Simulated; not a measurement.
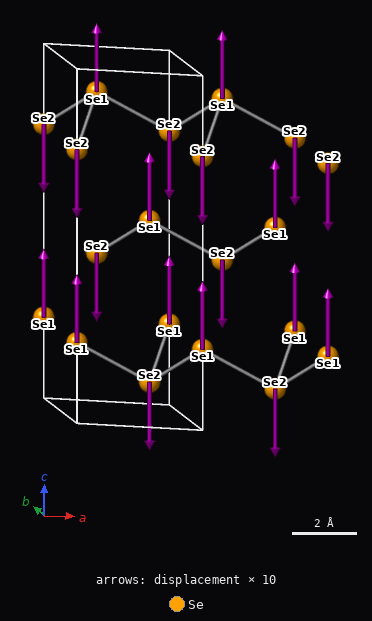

This is a relaxation of a crystal of Se (built on the grey arsenic (A7)_166 type) (coarse preliminary run). The starting structure is drawn; purple arrows show the displacements (the part carried along by the change of the cell is left out), magnified 10 times.

Style: ball-and-stick. Shown: the conventional cell (3 times the calculation's cell), repeated 2 × 1 × 1 with one cell outlined, slightly off an axis. Lengths and directions refer to the drawn axes.

Case: grey arsenic (A7) type (R-3m, No. 166).

All numbers below come from DFT PBEsol, scalar-relativistic, plane waves, PAW. Set-up: plane-wave cutoff 420 eV; k-point mesh 6 × 6 × 6; occupations gaussian; smearing width 0.1 eV; no spin polarisation; cell and atoms relaxed; force threshold 0.04 eV/Å; at most 70 steps.

> What did the optimiser do to the structure, and how much energy did it gain?

After 4 accepted moves (6 points after the start) the energy has fallen by 0.781 eV per cell of the calculation. Largest force component: 0.44 eV/Å at the start, 0.0026 eV/Å at the end. The pressure goes from −6.35 to −0.10 GPa. The line search rejected the trial step at point 3 of the run, counted from 0. The SCF was repeated once at an unchanged geometry on a basis and grid sized afresh for the cell, which shifted the energy by 1.0 meV per cell of the calculation at most. The largest moves relative to the cell, 0.22 Å, are those of Se1 and Se2. Se1 goes along +c. The volume changes by −21.6 %, with a = b 4.095 → 3.896 Å (−4.9 %), c 11.391 → 9.873 Å (−13.3 %). Near-neighbour distances that change, for instance: Se1–Se2 3.376 → 2.787 Å, Se1–Se2 (another image) 2.741 → 2.787 Å. New near contacts form: Se1–Se2 (3.38 → 2.79 Å). Bond angles that change, for instance: Se2–Se1–Se2 96.7° → 88.7°. The space group stays R-3m (No. 166).

Timing: the PBEsol cell relaxation behind this (2 atoms in its input) took 6 s on one thread (processor not recorded). The program was a development build.
